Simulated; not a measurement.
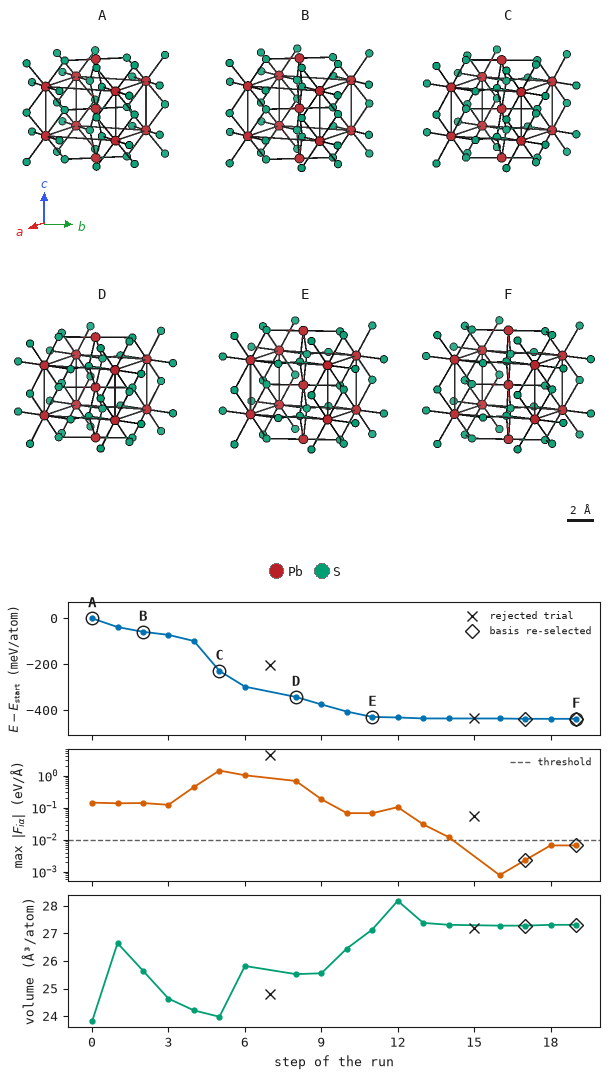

Frames of a relaxation of a crystal of PbS2 (built on the MgF2-58 type type), marked on the history of the run. The picture is a ball-and-stick view of the cell of the calculation, seen slightly off an axis.

The calculation used DFT, PBEsol, plane waves, PAW. Settings: plane-wave cutoff 420 eV; k-point mesh 4 × 4 × 6; occupations fermi dirac; smearing width 0.03 eV; no spin polarisation; cell and atoms relaxed; force threshold 0.01 eV/Å; at most 120 steps.

Q: What happens along the run?

A: The energy falls by 437 meV per atom in 15 accepted moves (19 points after the start). The largest force component goes from 0.14 to 0.0067 eV/Å. Pressure: 5.82 GPa at the start and 0.01 GPa at the end. The line search rejected the trial steps at points 7, 15 of the run, counted from 0. The SCF was repeated twice at an unchanged geometry on a basis and grid sized afresh for the cell, which shifted the energy by 1.5 meV per atom at most. The largest moves relative to the cell, 0.95 Å, are those of S atoms. Pb stays in place. The volume changes by +14.7 %, with a 5.948 → 5.385 Å (−9.5 %), b 6.064 → 6.969 Å (+14.9 %), c 3.960 → 4.367 Å (+10.3 %). Among the contacts that change: S–S 4.039 → 2.078 Å, Pb–S 2.595 → 2.962 Å, Pb–S 2.581 → 2.937 Å. New near contacts form: S–S (4.04 → 2.08 Å). Among the angles between lasting bonds that change: Pb–S–Pb 129.8° → 112.9°, S–Pb–S 99.5° → 95.0°, Pb–S–Pb 99.5° → 95.0°. The space group stays Pnnm (No. 58). Cost: 62 s on 2 threads of AMD EPYC 7R13 Processor (Zen 3), with other jobs on the host, peak memory 0.71 GiB. Energy changes below include the shifts from bases selected anew. From step 0 to 2: S atoms move most (0.31 Å), volume +7.7 %, energy −58.7 meV per atom. From step 2 to 5: S atoms move most (0.59 Å), volume −6.5 %, energy −170 meV per atom. From step 5 to 8: S atoms move most (0.16 Å), volume +6.4 %, energy −113 meV per atom. From step 8 to 11: S atoms move most (0.20 Å), volume +6.3 %, energy −87.0 meV per atom. From step 11 to 19: S atoms move most (0.10 Å), volume +0.6 %, energy −8.3 meV per atom.

```tsv
step	E − E(0), meV/atom	largest force component, eV/Å	pressure, GPa	volume, Å³/atom	note
0	0.00	0.1446	5.82	23.806	
1	-37.91	0.1380	-1.96	26.646	
2	-58.69	0.1405	-1.13	25.645	
3	-72.03	0.1237	0.02	24.634	
4	-98.71	0.4446	0.57	24.206	
5	-228.78	1.4547	1.96	23.976	
6	-297.29	1.0345	-2.77	25.818	
7	-200.94	4.5928	6.93	24.798	rejected
8	-342.03	0.6879	-1.15	25.522	
9	-374.66	0.1855	0.50	25.552	
10	-405.71	0.0683	0.29	26.449	
11	-429.04	0.0677	0.33	27.139	
12	-431.46	0.1047	-1.24	28.180	
13	-435.59	0.0303	-0.05	27.380	
14	-435.75	0.0121	-0.01	27.311	
15	-435.73	0.0565	0.15	27.206	rejected
16	-435.81	0.0008	0.00	27.281	
17	-437.27	0.0023	0.09	27.281	same geometry, new basis
18	-437.33	0.0067	0.01	27.310	
19	-437.33	0.0067	0.01	27.310	same geometry, new basis
```
